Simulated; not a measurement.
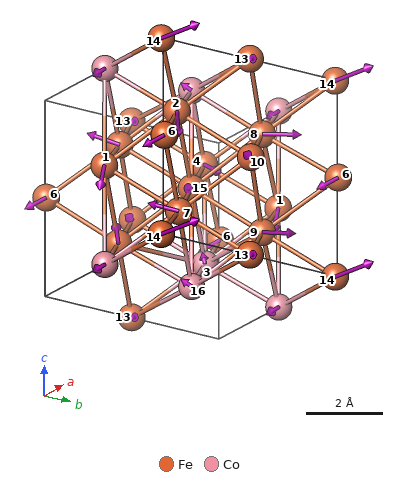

This is a relaxation of crystalline Fe$_{13}$Co$_{3}$ (a generated structure, set up in P1) (coarse preliminary run). The starting structure is drawn; purple arrows show the displacements (the part carried along by the change of the cell is left out), 20 times their true length.

Style: ball-and-stick. Shown: the cell of the calculation, from a free direction.

Case: Co and Fe exchanged on 2 pairs of sites drawn at random in a supercell of the crystal.

All numbers below come from an electronic-structure code, DFT PBEsol, scalar-relativistic, plane waves, PAW.

The input:
```yaml
crystal:
  lattice:
    - [5.6011226238, 0.0, 0.0]
    - [0.0, 5.6011226238, 0.0]
    - [0.0, 0.0, 5.5953064389]
  atoms:
    - { symbol: Fe, position: [0.4992759054, 0.0018789497, 0.5081790277], spin: 2.48 }
    - { symbol: Fe, position: [0.7553984537, 0.2455134808, 0.7564960705], spin: 2.72 }
    - { symbol: Co, position: [0.2503910554, 0.7502890582, 0.2492393711], spin: 1.99 }
    - { symbol: Fe, position: [0.2437037828, 0.7507986902, 0.7572302351], spin: 2.72 }
    - { symbol: Fe, position: [0.2557536111, 0.2560705763, 0.7479488588], spin: 2.72 }
    - { symbol: Fe, position: [0.004479592, 0.0039302232, 0.5038134142], spin: 2.5 }
    - { symbol: Fe, position: [0.7561993745, 0.2554141824, 0.2491099866], spin: 2.72 }
    - { symbol: Fe, position: [0.7447721223, 0.7423524972, 0.7519145075], spin: 2.72 }
    - { symbol: Fe, position: [0.7475443296, 0.7413490283, 0.2496356628], spin: 2.72 }
    - { symbol: Fe, position: [0.0004728303, 0.5032578804, 0.500374714], spin: 2.48 }
    - { symbol: Co, position: [0.5063256515, 0.0003268105, 0.0014803611], spin: 1.98 }
    - { symbol: Fe, position: [0.256587716, 0.2473657158, 0.243051523], spin: 2.72 }
    - { symbol: Fe, position: [0.0026208107, 0.4972912029, 0.0005107776], spin: 2.46 }
    - { symbol: Fe, position: [0.9898628269, 0.9960220822, 0.0006362351], spin: 2.72 }
    - { symbol: Fe, position: [0.5047191279, 0.4998828524, 0.4995214298], spin: 2.46 }
    - { symbol: Co, position: [0.5025692802, 0.5019488752, 0.9991021367], spin: 1.94 }
  symmetry: { detect: false }
basis:
  ecutwfc: 420
kpoints:
  mp_grid: { grid: [3, 3, 3], shift: [0.0, 0.0, 0.0] }
hamiltonian:
  xc: pbesol
scf:
  occupations: { method: gaussian, width: 0.1 }
  lower_state_search: "off"
output:
  forces: true
  stress: true
  eigenvalues: true
  populations: true
magnetization:
  spin_polarized: true
relax:
  adjacent_minimum: "off"
  f_tol: 0.04
  max_steps: 50
  cell: { stress_tol: 0.3 }
```

Launched with:
```bash
dft run input.yaml --threads 4 --pin off --max-ram 9216MiB --backend cpu --events-out ev --progress --plain --runs-dir out
```

### Which element moves most?

Iron: up to 0.069 Å, against 0.027 Å for cobalt.

### What did the optimiser do to the structure, and how much energy did it gain?

After 2 accepted moves (3 points after the start) the energy has fallen by 10.1 meV per atom. Largest force component: 0.74 eV/Å at the start, 0.0099 eV/Å at the end. Pressure: −0.87 GPa at the start and 0.04 GPa at the end. The SCF was repeated once at an unchanged geometry on a basis and grid sized afresh for the cell, which shifted the energy by less than 0.05 meV per atom at most. The atom that moves furthest relative to the cell is Fe14 (0.069 Å along [3 1 0]). Largest moves by element: Fe 0.069 Å, Co 0.027 Å. The drawn cell changes as follows: a 5.601 → 5.602 Å (0.0 %), b 5.601 → 5.554 Å (−0.8 %), c 5.595 → 5.606 Å (+0.2 %); the volume changes by −0.6 %. Among the contacts that change: Fe5–Fe14 2.518 → 2.419 Å, Co11–Fe14 2.708 → 2.802 Å, Co11–Fe14 (another image) 2.893 → 2.800 Å, Fe6–Fe9 2.501 → 2.426 Å. The space group (tolerance 0.01 Å) goes from P1 (No. 1) to Amm2 (No. 38).

Limits of the set-up: the k-point mesh may be coarse for a cell with partly filled bands.

Cost: the PBEsol cell relaxation behind this (16 atoms in its input) took 1.7 min of wall time on 4 threads of Intel Xeon 6975P-C (Granite Rapids), with a peak memory of 1.4 GiB. The host was shared with other jobs. The program was a development build.
